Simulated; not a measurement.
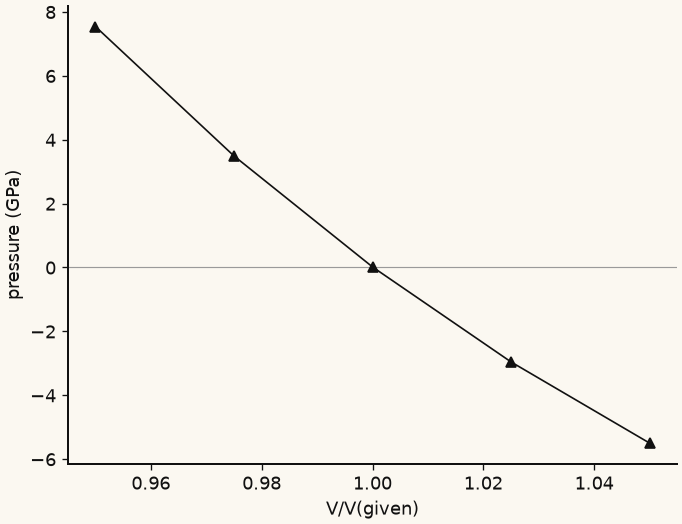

Plotted: pressure against V/V(given).

Calculation: periodic Kohn-Sham DFT of a crystal at fixed atoms, scaled to the stated factor times the given cell; pressure positive in compression, energy less spherical unpolarised free atoms. Level: PBE.

### For which of these solids was it computed?
A. SiC, F-43m (No. 216), 10.5 Å³/atom
B. Rh, Fd-3m (No. 227), 21.0 Å³/atom
C. F, Fm-3m (No. 225), 10.1 Å³/atom

B, Rh: pressure from −5.5 GPa to 7.5 GPa. The others give: F, pressure from −1.824 GPa to 2.286 GPa; SiC, pressure from −11.0 GPa to 14.7 GPa.

Cost: 15 timed runs behind this took 1.3 to 27 s of wall time each (median 3.2 s), on one thread (processor not recorded). The program was a development build.
